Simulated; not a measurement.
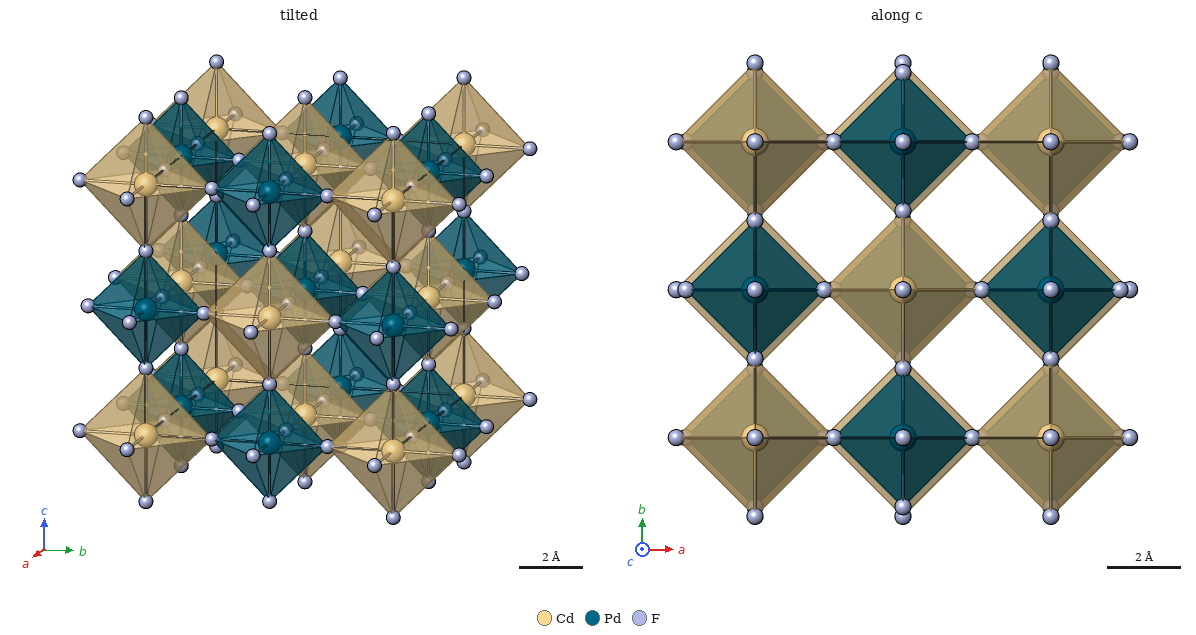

Shown here is a polyhedral view of the crystal, taken slightly off an axis and along the c axis. The conventional unit cell is outlined; an atom on or near a face, edge or corner is repeated at each equivalent position. Some neighbours outside the box are added.

CdPdF6, space group Fm-3m (No. 225), a = 8.17 Å, b = 8.17 Å, c = 8.17 Å, α = 90.00°, β = 90.00°, γ = 90.00°.

The numbers come from DFT, r2SCAN+rVV10, plane waves, PAW, using a kinetic-energy cutoff of 500 eV, k-points about 0.22 Å⁻¹ apart, Fermi-Dirac smearing of 0.03 eV, no spin polarisation.

Metal or not?

A semiconductor at this level, with a gap of 1.74 eV, direct.

What is the computed pressure?

The computed pressure is 0.0 GPa, close to zero.

Provenance: a structure type filled with these elements by a generator (whether the compound takes this form wasn't checked). Earlier steps of the study, as a rule a relaxation of our own, may have changed the cell and positions, so they can lie some per cent off the listed ones. An electronic-structure calculation with the program was run on it.

Cost: the r2SCAN+rVV10 single point behind this (8 atoms in its input) needed 7.2 s of wall time on 4 threads of Arm Neoverse V1, with a peak memory of 1 GiB. Launch command: `dft run input.yaml --threads 4 --pin off --max-ram 4608MiB --backend cpu --events-out ev --progress --plain --runs-dir out`. The host was shared with other jobs. The program was a development build.
